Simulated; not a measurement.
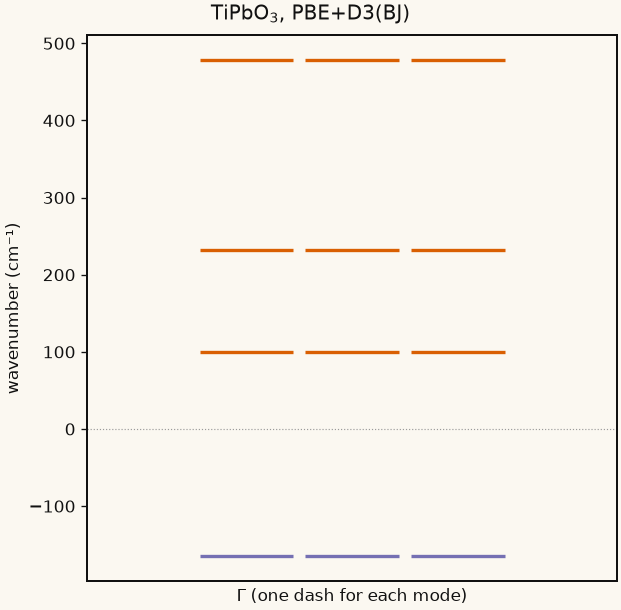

Method: harmonic phonon frequencies at the zone centre with atoms at rest in the given cell, without the long-range term of polar modes, the three translations left out, imaginary frequencies are negative; plane waves with PAW datasets, Γ-centred k mesh. Level: PBE with D3(BJ), no spin polarisation.

| setting | value |
| --- | --- |
| wave cutoff | 420 eV |
| k mesh | 8×8×8 |
| occupations | fixed |
| pressure | −0.1 GPa |
| phonon method | linear response |

Structure:
```
Pb Ti O
1.0
     3.94090    0.00000    0.00000
     0.00000    3.94090    0.00000
     0.00000    0.00000    3.94090
Pb Ti O
1 1 3
Cartesian
  0.0000 0.0000 0.0000
  1.9705 1.9705 1.9705
  1.9705 1.9705 0.0000
  1.9705 0.0000 1.9705
  0.0000 1.9705 1.9705
```

Caption: Zone-centre optical phonon frequencies (the three acoustic modes are left out) for TiPbO₃, space group Pm-3m (No. 221) (cell built by us, not taken from a database). Imaginary frequencies are drawn as negative.

Three modes are imaginary, the softest at 165.3i cm⁻¹, so the structure is dynamically unstable. The highest mode lies at 478.5 cm⁻¹ (without the field of polar modes). The optical modes lie at 165.3i (×3), 99.7 (×3), 232.6 (×3), 478.5 (×3) cm⁻¹.

Limits of the calculation: response not fully shown to be converged on the k mesh.

The PBE+D3(BJ) phonon run behind this needed 59 s (wall time) on 2 threads of Intel Xeon 6975P-C (Granite Rapids), with a peak memory of 1.4 GiB. Command: `dft run input.yaml --threads 2 --pin off --max-ram 7168MiB --backend cpu --events-out ev --progress --plain --runs-dir out`. The host was shared with other jobs. The program was a development build.
